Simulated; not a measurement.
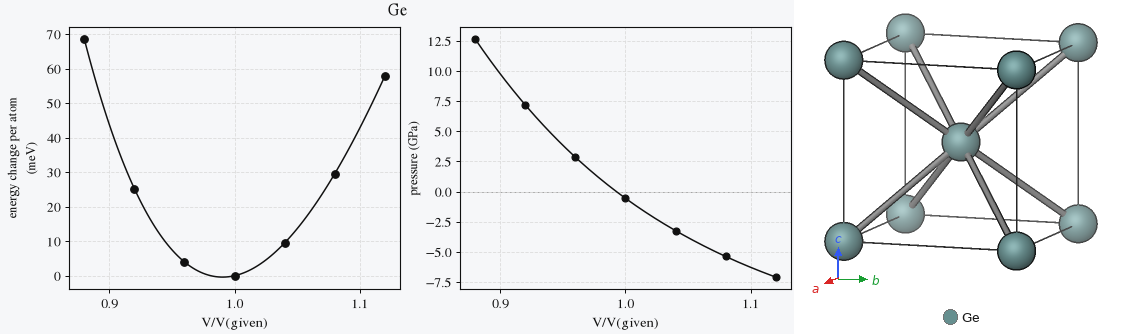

The figure shows the energy change per atom and pressure against V/V(given) for Ge, space group Im-3m (No. 229). The conventional cell is drawn beside the plot.

Cell as given: a = 2.855 Å, b = 2.855 Å, c = 2.855 Å, α = 109.47°, β = 109.47°, γ = 109.47°; 1 atom.

Computed with an electronic-structure code: plane-wave DFT, scalar-relativistic PAW made under PBE with cores redone for the functional, no dispersion; the given relaxed cell is scaled uniformly, energy at zero smearing counts from the unscaled cell, pressure at the given Fermi-Dirac smearing is positive in compression. Level: LDA, no spin polarisation.

- wave cutoff: 420 eV
- smearing width: 0.1 eV
- k mesh: 15×15×15

V(given) is 17.91 Å³/atom.

Question: Give the fitted equation-of-state parameters.

Answer: A third-order Birch–Murnaghan fit gives V0 = 17.74 Å³/atom, B0 = 78.9 GPa and B′ = 5.1.

Question: How does the pressure vary with V/V(given)?

Answer: It falls from 12.64 GPa at V/V(given) 0.88 to −7.09 GPa at 1.12, and changes sign near 0.99.

Time and hardware: 7 timed runs behind this took 0.62 to 0.99 s of wall time each (median 0.82 s), on 2 threads of Arm Neoverse V2. Launch command: `dft run input.yaml --threads 2 --pin off --max-ram 5120MiB --backend cpu --events-out ev --progress --plain --runs-dir out`. The hosts were shared, so the times are rough. The program was a development build.
